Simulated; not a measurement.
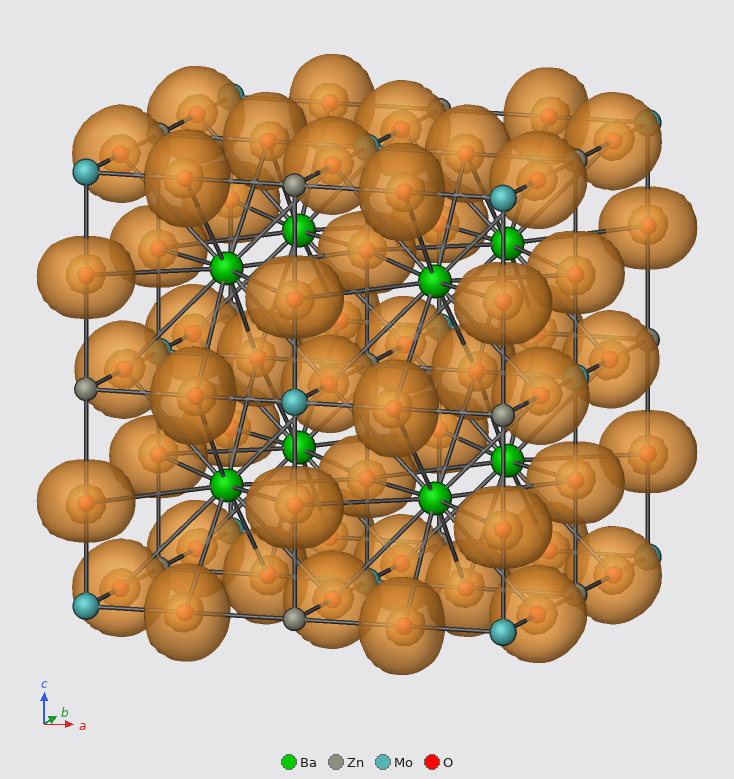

The picture shows: Ba$_{2}$ZnMoO$_{6}$. Isosurface of the ELF at 0.7 (orange), seen slightly off an axis. Only the valence region is drawn (cores and ρ < 0.01 e/Å³ removed). Sticks mark near contacts.

Space group Fm-3m; built by placing these elements on a known structure type; computed without spin polarisation; Hubbard U of 7.49 eV on Zn d only.

The calculation used DFT, PAW plane waves, r2SCAN+U.

In a PAW calculation such maps are meaningful between the atoms, not at the nuclei.

**Describe the localisation domains.**

The ELF exceeds this value in 24 regions wrapped around O (the valence shell of each), counted in one cell of 40 atoms. Any copies at cell faces, edges or corners count once. Profiles from the grid: Mo–O (1.92 Å): the ELF peaks at about 0.80 in the valence shell of O, 0.6 Å from its nucleus, and drops to about 0.25 between the two atoms (no localised pair shows between them). Zn–O (2.13 Å): the ELF peaks at about 0.85 in the valence shell of O, 0.6 Å from its nucleus, and is about 0.15 at the midpoint (no shared electron pair shows on this line).

**How much charge does the calculation move between the atoms?**

Electrons move from Ba, Zn and Mo towards O. Bader charges: Ba +1.61, Zn +1.38, Mo +2.83 and O −1.24 e.

Time and hardware: the run behind this (10 atoms in its input) needed 1.7 min (wall time) on 2 threads of Arm Neoverse V1. Command: `dft run input.yaml --threads 2 --pin off --max-ram 3584MiB --backend cpu --events-out ev --progress --plain --runs-dir out`. The host was shared, so the time is rough. The program was a development build.
